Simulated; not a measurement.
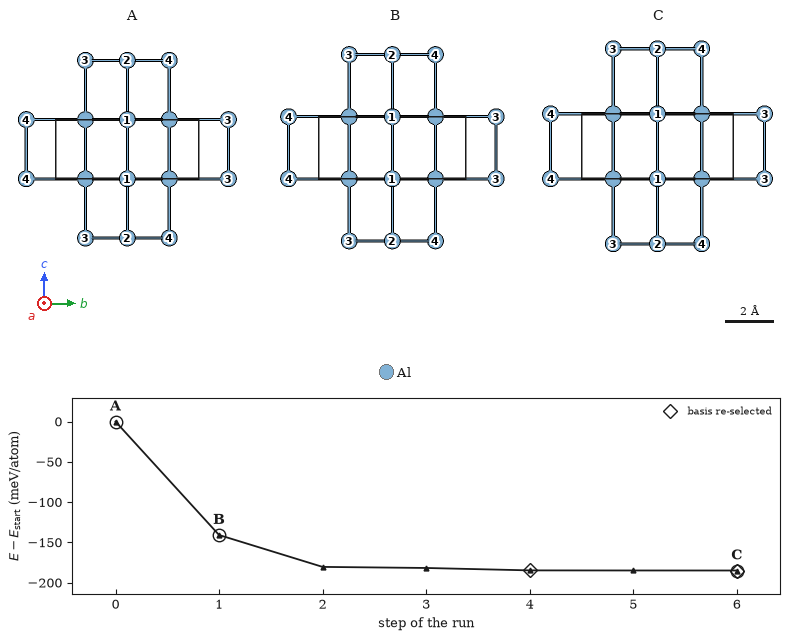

Frames of a relaxation of crystalline Al (a generated structure, set up in P4/mmm) (coarse preliminary run), marked on the history of the run. A ball-and-stick model of the cell of the calculation, seen along the a axis.

All numbers below come from an electronic-structure code, DFT PBE, scalar-relativistic, plane waves, PAW. Settings: plane-wave cutoff 420 eV; k-point mesh 4 × 4 × 8; occupations gaussian; smearing width 0.1 eV; no spin polarisation; cell and atoms relaxed; force threshold 0.04 eV/Å; at most 70 steps.

**Describe the path.**

The atoms keep their places relative to the cell (all moves are under 0.005 Å). Cell: a = b 6.017 → 6.364 Å (+5.8 %), c 2.493 → 2.737 Å (+9.8 %). Volume +22.8 %. Some distances before and after: Al1–Al1 2.493 → 2.737 Å, Al1–Al2 2.491 → 2.642 Å, Al1–Al3 2.493 → 2.632 Å. The space group stays P4/mmm (No. 123). Over 4 accepted moves (6 points after the start) the energy falls by 185 meV per atom. The largest force component goes from 0.24 to 0.0018 eV/Å. The pressure goes from 12.22 to 0.00 GPa. At 2 points the geometry stayed and the basis and grid were re-selected for the new cell (energy shift of 3.0 meV per atom at most each time). Cost: 18 s on 1 thread of Intel(R) Xeon(R) Platinum 8259CL CPU @ 2.50GHz (Skylake/Cascade Lake), with other jobs on the host, peak memory 0.41 GiB. Energy changes below include the shifts from bases selected anew. From step 0 to 1: volume +10.8 %, energy −141 meV per atom. From step 1 to 6: volume +10.9 %, energy −44.0 meV per atom.

| step | E − E(0), meV/atom | largest force component, eV/Å | pressure, GPa | volume, Å³/atom | note |
| --- | --- | --- | --- | --- | --- |
| 0 | 0.00 | 0.2414 | 12.22 | 22.563 |  |
| 1 | -140.76 | 0.0157 | 5.08 | 24.993 |  |
| 2 | -180.34 | 0.0671 | 0.82 | 27.114 |  |
| 3 | -181.68 | 0.0126 | 0.12 | 27.546 |  |
| 4 | -184.66 | 0.0112 | 0.25 | 27.546 | same geometry, new basis |
| 5 | -184.78 | 0.0019 | 0.00 | 27.709 |  |
| 6 | -184.81 | 0.0018 | 0.00 | 27.709 | same geometry, new basis |
